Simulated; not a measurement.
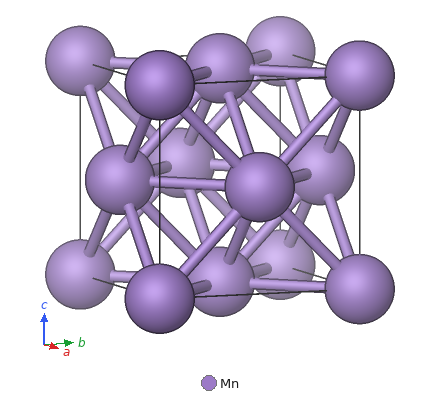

The structure; the drawing may span several cells.

Given this structure, the geometry relaxed with DFT, BLYP, plane waves (420 eV) with PAW, scalar-relativistic; the starting structure was generated, so it need not be a known form of this composition, written in its standard cell:

```
CELL_PARAMETERS angstrom
3.54631 0.00000 0.00000
0.00000 3.54631 0.00000
0.00000 0.00000 3.54631
ATOMIC_POSITIONS crystal
Mn 0.00000 0.00000 0.00000
Mn 0.00000 0.50000 0.50000
Mn 0.50000 0.00000 0.50000
Mn 0.50000 0.50000 0.00000
```

### Predict the [001] zone-axis pattern (200 kV, kinematic, B = 0.8 Å²).

The spots form a square net with both shortest vectors at d = 1.77 Å, 90.0° apart. They are 2 0 0 and 0 2 0. The pattern has symmetry 4mm. The lattice centring (F) removes all reflections that break h + k = 2n, h + l = 2n.

Strongest reflections with d > 0.80 Å, one of each family (|F|² from tabulated Gaussian fits of the electron scattering factors, times a small damping for the curvature of the Ewald sphere):

```csv
hkl,d (Å),I (strongest = 100)
2 0 0,1.773,100
2 2 0,1.254,42
4 0 0,0.887,13
```

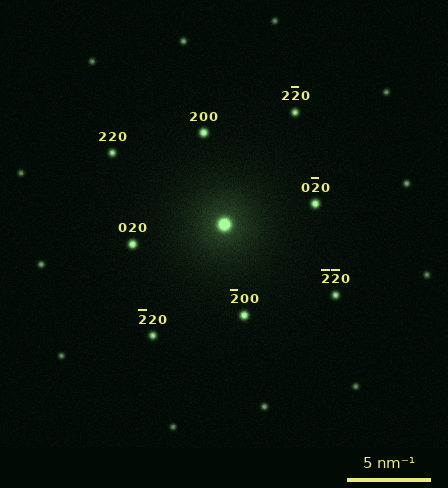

Calculated pattern, seen from the source side with [001] pointing towards the source.

The BLYP relaxation behind this needed 5.3 s of wall time on 2 threads (processor not recorded). The program was a development build.
